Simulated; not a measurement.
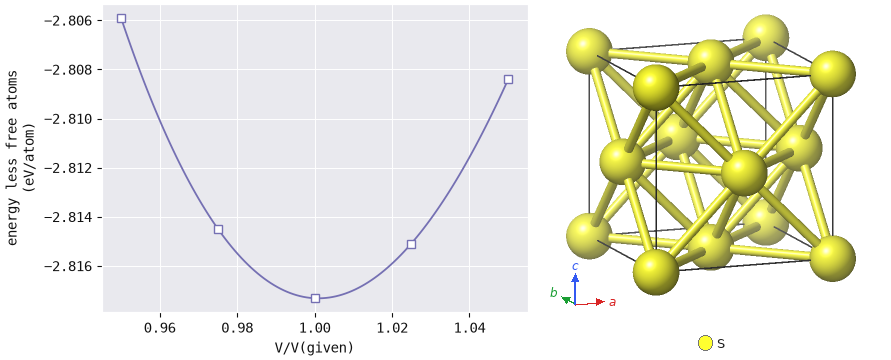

The figure shows the energy less free atoms against V/V(given) for S, space group Fm-3m (No. 225). The conventional cell is drawn beside the plot.

The given structure:
```cif
data_structure
_symmetry_space_group_name_H-M 'P 1'
_symmetry_Int_Tables_number 1
_cell_length_a 2.8199
_cell_length_b 2.8199
_cell_length_c 2.8199
_cell_angle_alpha 60.000
_cell_angle_beta 60.000
_cell_angle_gamma 60.000
_cell_volume 15.86
loop_
_atom_site_label
_atom_site_type_symbol
_atom_site_fract_x
_atom_site_fract_y
_atom_site_fract_z
_atom_site_occupancy
S1 S 0.00000 0.00000 0.00000 1
```

Calculation: periodic Kohn-Sham DFT of a crystal at fixed atoms, scaled to the stated factor times the given cell; pressure positive in compression, energy less spherical unpolarised free atoms. Level: PBE.

method all-electron LAPW; relativity scalar; k mesh 16×16×16; occupations Fermi–Dirac; smearing width 0.03 eV; basis error target 1 (meV/atom); nucleus Gaussian.

V(given) is 15.86 Å³/atom.

From this curve and the settings, what does the calculation give for the pressure at the same points?

The pressure falls from 4.749 GPa at V/V(given) 0.950 to −3.517 GPa at 1.050, and changes sign near 1.001.

```json
{"V/V(given)": "0.950", "pressure (GPa)": "4.749"}
{"V/V(given)": "0.975", "pressure (GPa)": "2.257"}
{"V/V(given)": "1.000", "pressure (GPa)": "0.070"}
{"V/V(given)": "1.025", "pressure (GPa)": "-1.845"}
{"V/V(given)": "1.050", "pressure (GPa)": "-3.517"}
```

Time and hardware: 5 timed runs behind this took 3.6 to 4.6 s of wall time each (median 3.6 s), on one thread (processor not recorded). Launch command: `dft run input.yaml --threads 1 --pin off --max-ram 2048MiB --backend cpu --events-out ev --progress --plain --runs-dir out`. The program was a development build.
